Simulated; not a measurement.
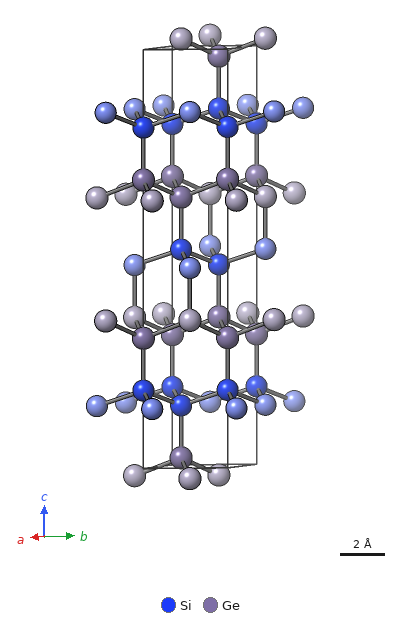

Fig. 1: The input geometry (ball-and-stick view of the cell 3 times as large as that of the calculation, set on its symmetry axes, seen at an oblique angle; neighbours outside the cell are drawn fainter). Near neighbours in the crystal (not all of them lie inside the picture): Si has 1 Ge at 2.40 Å and 3 Si at 2.39 Å; Ge has 3 Ge at 2.42 Å and 1 Si at 2.40 Å.

**GW calculation, with input and output: GeSi**

- system: GeSi (R-3m, 4 atoms in the cell)
- method: G0W0 on LDA, plane waves, PAW, no spin polarisation

The structure was built on a prototype by a generator. The geometry comes from this level: r2SCAN. It belongs to a series of runs on one base structure; here: starting point.

### Output
```
Engine: dft, aarch64-unknown-linux-gnu
Pseudopotentials: kind: paw
Pseudopotential: Si, paw, valence charge 4, recommended cutoff 420 eV (normal), Si.paw
Pseudopotential: Ge, paw, valence charge 14, recommended cutoff 420 eV (normal), Ge.paw
Functional definition: SPW92
  exchange = slater_x
  correlation = pw_c
Crystal: 4 atoms, lattice volume = 85.547 Å³
Basis set: ecut = 420 eV, 1701 PW (Γ)
Bands: 22, of which v1, the nominal top of the filled ones, is band 18 counted from 1 (17 counted from 0)
Symmetry: 12 space group operations
Space group: R-3m (ITA 166), of the structure as read, at distance tolerance 4.4e-5 Å
k-points: 13 of 64
Non-local potential: Si, projectors of the file, l = 0: 2, l = 1: 2, l = 2: 2
Non-local potential: Ge, projectors of the file, l = 0: 2, l = 1: 2, l = 2: 3, l = 3: 1
PAW form: soft (Blöchl's): semilocal exchange-correlation on the pseudo side does not see the compensation charge
PAW frozen core: Si, regenerated for the run's functional, and the local potential with it (the file was generated under x = pbe(κ = 0.804, μ = 0.2195149727645171), c = pbe(β = 0.06672455060314922))
PAW frozen core: Ge, regenerated for the run's functional, and the local potential with it (the file was generated under x = pbe(κ = 0.804, μ = 0.2195149727645171), c = pbe(β = 0.06672455060314922))
PAW one-centre angular grid: Si, 110 points (default); XC on 64 Gauss nodes
PAW one-centre angular grid: Ge, 590 points (default); XC on 64 Gauss nodes
Initial density: superposition of atomic densities (neutral atoms: chi_scale 0, normalization atom), corrected by the library's trained network
Initial wavefunctions: pseudopotential atomic-orbital guess
Functional: x = slater, c = lda
SCF iter   1: F=—  HF=-9648.444527 eV  |F-HF|=—  |Δ(HF+E_count)|=         —  Δρ=4.32e-3  dr2=1.55e-2  ethr=1.77e-3  ⟨swp⟩=4.3  Hψ=1174  notcnv=0  defer=24
preconditioner: auto → Resta (q_TF=auto, 2.362 Å⁻¹)  ε∞=5.0  [insulator: Δε(μ)=0.367 eV  Ē_g=8.024 eV  n_scr=22 (ndim 8)  ℏωp=16.1 eV  f_vac=0.005  ε∞_Penn≈5.0]
SCF iter   2: F=—  HF=-9648.439492 eV  |F-HF|=—  |Δ(HF+E_count)|=   5.03e-3  Δρ=2.46e-3  dr2=4.76e-3  ethr=4.30e-5  ⟨swp⟩=1.9  Hψ=412  notcnv=0  defer=26
SCF iter   3: F=—  HF=-9648.438023 eV  |F-HF|=—  |Δ(HF+E_count)|=   1.47e-3  Δρ=5.48e-4  dr2=1.35e-4  ethr=1.32e-5  ⟨swp⟩=2.2  Hψ=549  notcnv=0  defer=26
SCF iter   4: F=—  HF=-9648.437866 eV  |F-HF|=—  |Δ(HF+E_count)|=   1.57e-4  Δρ=1.66e-4  dr2=1.87e-5  ethr=3.74e-7  ⟨swp⟩=2.0  Hψ=509  notcnv=0  defer=26
SCF iter   5: F=—  HF=-9648.437862 eV  |F-HF|=—  |Δ(HF+E_count)|=   4.18e-6  Δρ=5.26e-5  dr2=1.61e-6  ethr=5.20e-8  ⟨swp⟩=2.0  Hψ=513  notcnv=0  defer=9
SCF iter   6: F=—  HF=-9648.437860 eV  |F-HF|=—  |Δ(HF+E_count)|=   1.32e-6  Δρ=1.88e-5  dr2=2.06e-7  ethr=4.47e-9  ⟨swp⟩=2.1  Hψ=446  notcnv=0  defer=9
SCF iter   7: F=-9648.437860 eV  HF=-9648.437860 eV  |F-HF|=1.81e-8  |Δ(HF+E_count)|=   1.41e-7  Δρ=3.86e-6  dr2=6.54e-9  ethr=2.78e-10  ⟨swp⟩=5.1  Hψ=949  notcnv=0
SCF 1 converged in 7 iterations: F = -9648.437860 eV  dr2 = 6.54e-9
  greatest PAW one-centre occupation: 0.998 electrons in one spin orbital (limit 2), on the Ge atom at site 3 (counted from 0), in its partial waves of l = 2
NSCF: frozen V_eff on 13 k-points
G₀W₀ screening: q 1/13
G₀W₀ screening: q 2/13 (q-point 5)
G₀W₀ screening: q 3/13 (q-point 2)
G₀W₀ screening: q 4/13
G₀W₀ screening: q 5/13 (q-point 6)
G₀W₀ screening: q 6/13 (q-point 9)
G₀W₀ screening: q 7/13 (q-point 10)
G₀W₀ screening: q 8/13 (q-point 11)
G₀W₀ screening: q 9/13 (q-point 12)
G₀W₀ screening: q 10/13 (q-point 3)
G₀W₀ screening: q 11/13 (q-point 7)
G₀W₀ screening: q 12/13 (q-point 8)
G₀W₀ screening: q 13/13
G₀W₀ self-energy: k 1/9
G₀W₀ self-energy: k 2/9
G₀W₀ self-energy: k 3/9
G₀W₀ self-energy: k 4/9
G₀W₀ self-energy: k 5/9
G₀W₀ self-energy: k 6/9
G₀W₀ self-energy: k 7/9
G₀W₀ self-energy: k 8/9
G₀W₀ self-energy: k 9/9
NSCF: frozen V_eff on 1 k-points
NSCF: frozen V_eff on 1 k-points
NSCF: frozen V_eff on 1 k-points
SCF converged after 7 iterations
Free energy (F): -9648.437860 eV
Harris-Foulkes:  -9648.437860 eV  (|F-HF|=1.81e-8)
Internal energy: -9648.437860 eV  (E = F + TS)
E sigma→0 (E₀):  -9648.437860 eV
Fermi energy:    7.312891 eV
--- Per-component energies (eV) ---
  E_band       = -315.369582
  E_kinetic    = 305.102886
  E_local      = -6130.269632  (includes V_loc(G=0)·N_el)
  E_nonlocal   = 897.796674
  E_hartree    = 2739.183739
  E_xc         = -259.966239
  E_vxc        = -224.522755  (∫ρ·V_xc dr)
  E_paw        = -4855.952433  (= ΣΔE_a)
  E_vpaw       = -641.851394  (= ΣTr[D̂ρ^β])
  E_aug_tail   = 0.000730  (compensation charges beyond the density's cutoff)
  E_ewald      = -2348.318900
  E_core_change = 3.985314  (= ΣΔE_core)
  E_smearing   = -0.000000  (= −TS)
  E_closure    = 0.000000  (closes the sum)
  Σ components = -9648.437860   (vs F -9648.437860, Δ=0.00e0)
--- Band table (eV; the first three rows and the last of 13) ---
  k-point 0: bands = ["-17.4167", "-17.4167", "-17.3360", "-17.3360", "-17.2684", "-17.2683", "-17.1430", "-17.1430", "-17.1060", "-17.1060", "-5.2443", "-2.8819", "-0.1228", "5.8232", "5.8232", "7.2028", "7.3129", "7.3129", "7.6635", "8.8177", "9.5978", "9.5978"]
  k-point 1: bands = ["-17.4259", "-17.4131", "-17.3299", "-17.3028", "-17.2873", "-17.2385", "-17.1764", "-17.1642", "-17.1068", "-17.0888", "-4.5280", "-2.3076", "0.0327", "3.1031", "3.5446", "5.1411", "5.8037", "5.9237", "8.6865", "9.3504", "10.2644", "11.5811"]
  k-point 2: bands = ["-17.4295", "-17.3858", "-17.3486", "-17.3186", "-17.2683", "-17.2079", "-17.1786", "-17.1713", "-17.1382", "-17.0804", "-2.8340", "-2.3607", "0.2020", "0.4782", "3.4797", "3.6187", "4.7227", "5.0953", "8.2400", "8.9789", "11.3370", "11.7567"]
  k-point 12: bands = ["-17.4167", "-17.4167", "-17.3360", "-17.3360", "-17.2686", "-17.2680", "-17.1429", "-17.1429", "-17.1060", "-17.1060", "-4.7787", "-4.0238", "2.5831", "3.1428", "6.0788", "6.0788", "6.6970", "6.6970", "8.4227", "8.4776", "10.3029", "10.3029"]
--- G₀W₀: contour deformation, 8 samples at zero and on the imaginary axis and 1 off it, 64 q-points, 321 empty bands' worth ---
  eigenvalues of the whole cell's RPA ε∞ on this k-mesh (on a slab, of 1 + 4πα/V) = 50.4756, 104.9410, 104.9410; static W/v taken at q = 0 is 0.008384
  bands read: the sum over 339 bands ends inside a degenerate multiplet in 2 slots, whose members it reads at an even weight; the widest, k=7: bands 339 to 340 (counted from 1) at 1/2 each
  gw.qp_kpoints: band_edges: 9 of 13 stored k-points solved, in 1 pass; an edge of the gap read off the rows below is read off those points alone
    valence top: of the k-points left out ik 10 came nearest to being solved in a further pass, in band 18 (counted from 1, as in the quasiparticle table): it holds the edge there only if its correction is more favourable than any solved in that band by at least 0.885 eV; those differ by 0.062 eV
    conduction bottom: of the k-points left out ik 10 came nearest to being solved in a further pass, in band 19 (counted from 1, as in the quasiparticle table): it holds the edge there only if its correction is more favourable than any solved in that band by at least 0.587 eV; those differ by 0.249 eV
    ik  band        ε_KS         Σx   Σc(E_QP)       V_xc       Z   E_QP_lin       E_QP  E_QP is
     0    17      7.3129   -15.4491     0.7867   -14.3919  0.7507     7.0357     7.0424  root
     0    18      7.3129   -15.4491     0.7867   -14.3919  0.7507     7.0357     7.0424  root
     0    19      7.6635    -9.9954    -4.0557   -14.4351  0.7552     8.0622     8.0475  root
     0    20      8.8177   -10.1843    -4.5608   -15.1566  0.7383     9.2474     9.2292  root
     2    17      4.7227   -14.8148     1.8730   -12.5710  0.7164     4.3381     4.3518  root
     2    18      5.0953   -15.2593     1.6256   -13.3259  0.7307     4.7762     4.7875  root
     2    19      8.2400    -6.0989    -4.2152   -10.4651  0.7474     8.3925     8.3910  root
     2    20      8.9789    -7.8045    -4.1796   -12.1660  0.7569     9.1632     9.1608  root
     3    17      6.3843   -14.7355     0.7888   -13.6802  0.7449     6.1113     6.1177  root
     3    18      6.4459   -15.1300     1.0247   -13.8175  0.7441     6.1497     6.1582  root
     3    19      8.3924    -9.2201    -4.0090   -13.5228  0.7550     8.6952     8.6861  root
     3    20      8.5565    -6.6647    -4.2501   -11.0765  0.7464     8.7201     8.7183  root
     6    17      5.8996   -14.9127     1.0557   -13.5664  0.7401     5.6003     5.6090  root
     6    18      5.9466   -15.2613     1.2875   -13.6610  0.7386     5.6221     5.6338  root
     6    19      7.7667    -7.0851    -3.9614   -11.2102  0.7587     7.9321     7.9303  root
     6    20      7.8371    -6.8438    -3.8058   -10.7610  0.7614     7.9491     7.9484  root
     7    17      7.0120   -15.2819     0.8545   -14.1645  0.7485     6.7431     6.7493  root
     7    18      7.0120   -15.2819     0.8545   -14.1645  0.7485     6.7431     6.7493  root
     7    19      8.0486    -9.1165    -4.1361   -13.5442  0.7505     8.3490     8.3402  root
     7    20      8.9465    -9.1783    -4.5164   -14.0383  0.7419     9.3118     9.2901  root
     8    17      5.2510   -14.6519     1.3126   -13.0369  0.7329     4.9385     4.9487  root
     8    18      5.8884   -15.2492     1.2922   -13.6593  0.7390     5.5810     5.5906  root
     8    19      8.1320    -7.0540    -3.9325   -11.1305  0.7531     8.2773     8.2760  root
     8    20      9.3981    -7.3512    -4.4569   -12.0300  0.7442     9.6239     9.6199  root
     9    17      4.7161   -14.6957     1.3967   -13.0354  0.7269     4.4462     4.4525  root
     9    18      5.5918   -15.1518     1.4213   -13.4149  0.7345     5.2639     5.2762  root
     9    19      7.9336    -6.4087    -4.0597   -10.6036  0.7541     8.0699     8.0687  root
     9    20      8.9751    -8.8772    -4.1752   -13.2944  0.7483     9.2221     9.2171  root
    11    17      4.9022   -14.8190     1.5162   -12.9876  0.7284     4.5746     4.5869  root
    11    18      4.9121   -14.8030     1.5193   -12.9646  0.7277     4.5800     4.5931  root
    11    19      8.5350    -7.0924    -3.9892   -11.2335  0.7566     8.6883     8.6868  root
    11    20      8.6306    -7.1442    -4.0051   -11.2919  0.7553     8.7745     8.7732  root
    12    17      6.6970   -15.3917     0.9883   -14.1463  0.7473     6.4341     6.4399  root
    12    18      6.6970   -15.3917     0.9883   -14.1463  0.7473     6.4341     6.4399  root
    12    19      8.4227    -7.9919    -4.3562   -12.5966  0.7394     8.6765     8.6712  root
    12    20      8.4776    -9.8671    -4.2726   -14.5192  0.7557     8.8716     8.8571  root
```

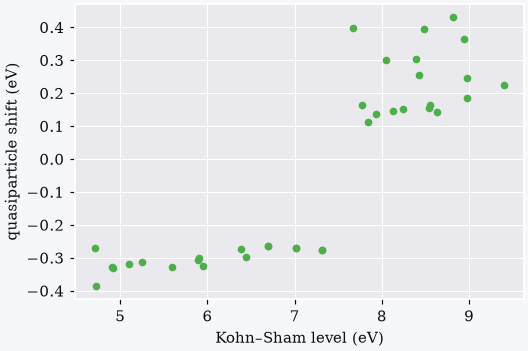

Fig. 2: Quasiparticle corrections (linearised) against the Kohn–Sham levels, for the bands and k-points computed. On this mesh the gap goes from 0.35 to 0.89 eV.

The run was set up as follows.

### The input
```yaml
crystal:
  lattice:
    - [1.9627184945, 1.1331760511, 6.4105976063]
    - [-1.9627184945, 1.1331760511, 6.4105976063]
    - [0.0, -2.2663521023, 6.4105976063]
  atoms:
    - { symbol: Si, position: [0.1861189418, 0.1861189418, 0.1861189418] }
    - { symbol: Ge, position: [0.6889769731, 0.6889769731, 0.6889769731] }
    - { symbol: Si, position: [0.8138810582, 0.8138810582, 0.8138810582] }
    - { symbol: Ge, position: [0.3110230269, 0.3110230269, 0.3110230269] }
kpoints:
  mp_grid: { grid: [4, 4, 4] }
hamiltonian:
  xc: lda
scf:
  occupations: { method: fixed }
gw:
  n_empty_bands: 321
  ecut_chi: 140
  qp_bands: [v2, c2]
  qp_kpoints: band_edges
  screening: { model: contour_deformation }
```

Run as:
```bash
dft run input.yaml --threads 2 --pin off --max-ram 3686MiB --backend cpu --events-out ev --progress --plain --runs-dir out
```

### Key numbers

| quantity | value |
| --- | --- |
| outcome | converged |
| space group (tolerance 0.01 Å) | R-3m (166) |
| electrons treated | 36 |
| free energy | −9648.4379 eV |
| Fermi energy | 7.313 eV |
| gap on the k-point mesh | 0.35 eV |
| quasiparticle gap on the mesh | 0.89 eV |
| hardware | 2 threads of Arm Neoverse V1, 24 GiB of memory available, shared host |
| wall time | 4.8 min (CPU time 9.4 min) |
| peak memory | 0.75 GiB |

The GW levels are not extrapolated in basis or mesh.
